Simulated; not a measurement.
Input of the run:

```
crystal:
  lattice:
    - [2.1292981202, 1.2293508429, 6.7760752964]
    - [-2.1292981202, 1.2293508429, 6.7760752964]
    - [0.0, -2.4587016858, 6.7760752964]
  atoms:
    - { symbol: Na, position: [1.0, 0.0, 0.0] }
    - { symbol: "Y", position: [0.5, 0.5, 0.5] }
    - { symbol: Se, position: [0.2428960827, 0.2428960827, 0.2428960827] }
    - { symbol: Se, position: [0.7571039173, 0.7571039173, 0.7571039173] }
kpoints:
  mp_grid: { grid: [6, 6, 6] }
  band_path:
    path:
      - [0.0, 0.0, 0.0]
      - [0.5, 0.5, 0.5]
      - [0.8135437231, 0.1864562769, 0.5]
      - [0.5, -0.1864562769, 0.1864562769]
      - [0.5, 0.0, 0.0]
      - [0.3432281385, -0.3432281385, 0.0]
      - [0.6567718615, 0.0, 0.3432281385]
      - [0.5, 0.0, 0.5]
    npoints: 1
hamiltonian:
  xc: hse06
scf:
  occupations: { method: fixed }
  n_extra_bands: 5
output:
  forces: true
  stress: true
  eigenvalues: true
```

What will the density of states look like?

There is a gap; over the k points computed it is 2.82 eV (indirect; the smallest direct gap is 3.69 eV). The upper group of valence states starts about 3.7 eV under the valence-band top, with a gap beneath it; it holds about 12 electrons a cell. Within the window shown, the tallest peak of the filled states lies 1.7 eV under the valence-band top, at about 6.3 states per eV and cell.

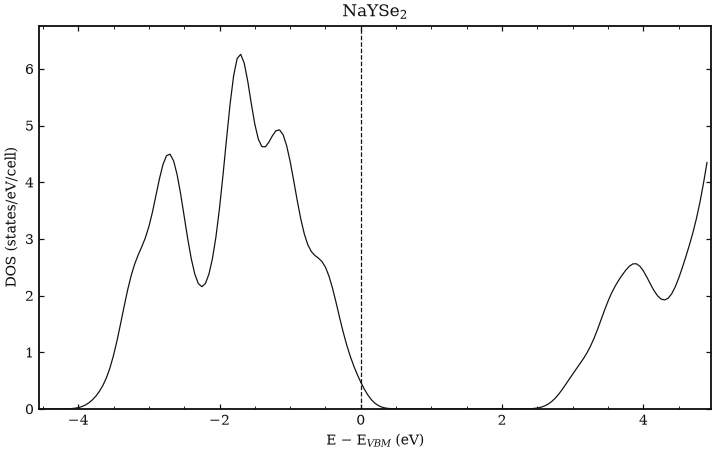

Density of states. Energies are counted from the top of the valence band. The curve is built from the levels of the k mesh with Gaussians 0.4 eV wide, which also blur the band edges.

Run time: the HSE06 single point behind this (4 atoms in its input) took 3.5 min on 4 threads (processor not recorded). The program was a development build.
